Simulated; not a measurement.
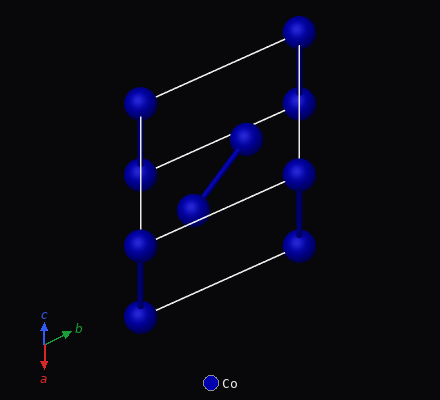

Co (P6/mmm, No. 191): coordinates from a relaxation with the program, DFT, PBE, plane waves (420 eV) with PAW, scalar-relativistic; the starting structure was generated, so it need not be a known form of this composition.

```
Co
1.0
     3.96301    0.00000    0.00000
    -1.98150    3.43206    0.00000
     0.00000    0.00000    2.43916
Co
3
Direct
  0.00000 0.00000 0.00000
  0.33333 0.66667 0.50000
  0.66667 0.33333 0.50000
```

**What will an iDPC-like image along [102] show? Simulated as the projected potential of neutral atoms (B = 0.3 Å²) blurred by a 0.62 Å probe, the thin-sample limit of integrated differential phase contrast. The display is stretched by a gamma of 0.8; percentages refer to the linear signal. Shot noise was added.**

The columns repeat on a rectangular net of 1.54 × 3.43 Å (plane group p2mm). All columns are alike (Co). The shortest distance between visible columns is 1.14 Å in projection. Along the beam the structure repeats every 6.29 Å (by the cell; the image doesn't show it).

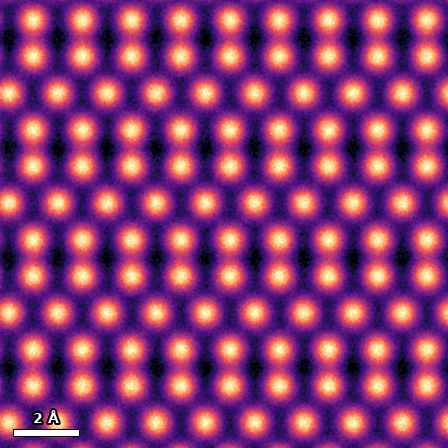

The simulated image.

Run time: the PBE relaxation behind this (3 atoms in its input) took 77 s (wall time) on one thread of Intel Xeon Platinum 8259CL (Skylake/Cascade Lake). Command: `dft run input.yaml --threads 1 --pin off --max-ram 3584MiB --backend cpu --events-out ev --progress --plain --runs-dir out`. The host was shared with other jobs. The program was a development build.
